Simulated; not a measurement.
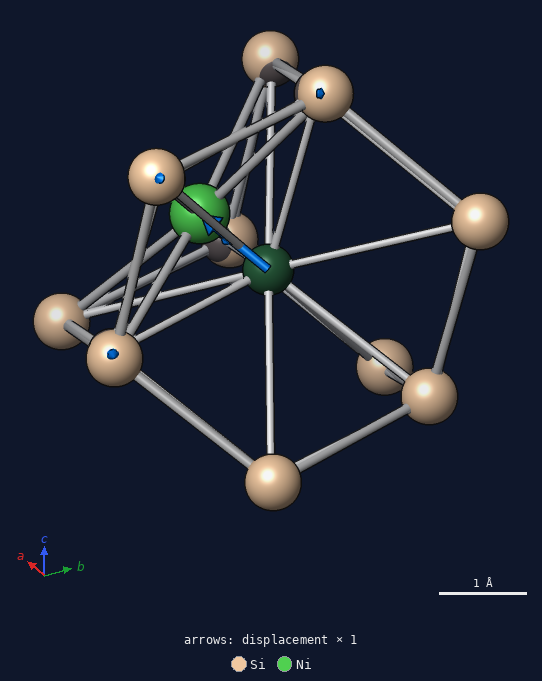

A relaxation of a defect cell of composition Si64Ni (cell charge +2). The starting structure is drawn faded, the final one solid; blue arrows show the displacements, at their true length.

Style: ball-and-stick. Shown: the atoms within 4.2 Å of the atom that moves most (axes of the cell of the calculation (origin shifted)), from a free direction.

Level of theory: DFT, PBEsol, PAW, plane waves. (plane-wave cutoff 420 eV; k-point mesh 1 × 1 × 1; mesh shifted by (0.25, 0.25, 0.25); collinear spin; atoms relaxed in a fixed cell; force threshold 0.03 eV/Å; at most 80 steps)

Which element moves most?

Nickel: up to 1.03 Å, against 0.10 Å for silicon.

What did the optimiser do to the structure, and how much energy did it gain?

The energy falls by 0.739 eV per cell of the calculation in 10 accepted moves (11 points after the start). The largest force component goes from 0.81 to 0.016 eV/Å. The line search rejected the trial step at point 10 of the run, counted from 0. The largest move is that of the Ni atom, 1.03 Å along [1 −1 1]. Largest moves by element: Ni 1.03 Å, Si 0.10 Å. The lattice vectors keep their values. Some distances before and after: Ni–Si 2.407 → 3.409 Å, Ni–Si 2.704 → 3.486 Å, Ni–Si 2.691 → 3.471 Å, Ni–Si 2.810 → 3.486 Å. Near contacts open: Ni–Si (2.41 → 3.41 Å). Bond angles that change, for instance: Si–Ni–Si 125.7° → 175.0°, Si–Ni–Si 127.1° → 175.0°, Si–Ni–Si 91.7° → 116.6°. The program noted that the starting moments weren't kept. Cost: 2.3 min on 8 threads of INTEL(R) XEON(R) PLATINUM 8581C CPU @ 2.10GHz, peak memory 3 GiB.

Limits of the set-up: the cell is charged, on a uniform background, and energies carry no finite-size correction.
